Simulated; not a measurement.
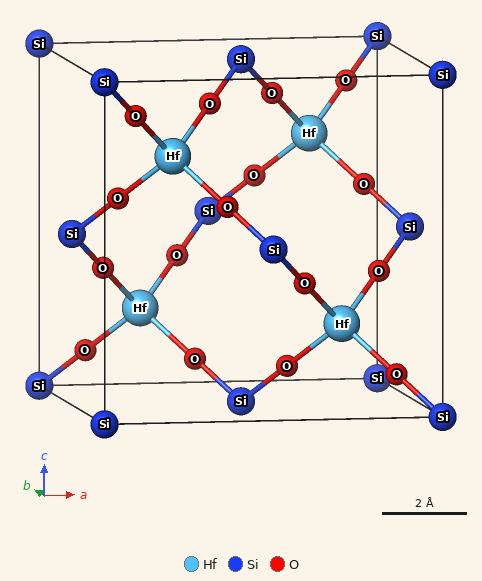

Phonons of solid HfSiO4 (a generated structure), space group F-43m (No. 216), at the zone centre. A ball-and-stick model of the conventional cell (4 times the calculation's cell), seen slightly off an axis. Lengths and directions refer to the drawn axes.

The calculation used DFT PBE, scalar-relativistic, plane waves, PAW. Set-up: plane-wave cutoff 420 eV; k-point mesh 6 × 6 × 6; occupations fixed; no spin polarisation.

Frequencies are those without the non-analytic (LO–TO) term.

Give the spectrum at this point.

Answer. The calculation's cell holds 6 atoms, so there are 15 optical modes, in 6 levels. The optical modes span T₁ + 3T₂ + E + A₁. No level is unstable.

```csv
level,symmetry,frequency (cm⁻¹),activity
1,T₁,50,silent
2,T₂,295,infrared- and Raman-active
3,E,316,Raman-active
4,T₂,539,infrared- and Raman-active
5,T₂,916,infrared- and Raman-active
6,A₁,1046,Raman-active
```

The displacement patterns (one member of each degenerate set):

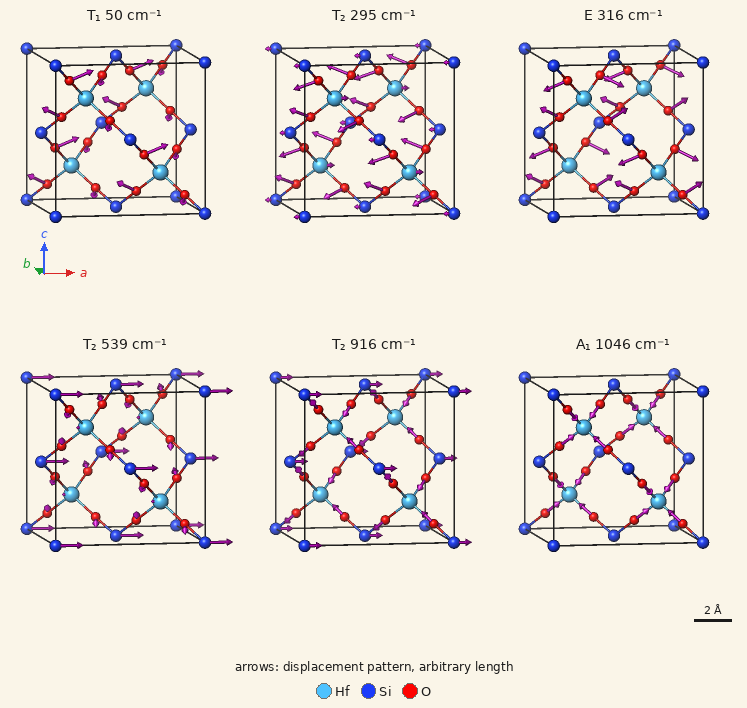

Timing: the PBE phonon run behind this took 26 min of wall time on one thread of Intel Xeon at 2.5 GHz (Skylake/Cascade Lake), with a peak memory of 2 GiB. Command: `dft run input.yaml --threads 1 --pin off --max-ram 2560MiB --backend cpu --events-out ev --progress --plain --runs-dir out`. The host was shared, and the program was a development build.
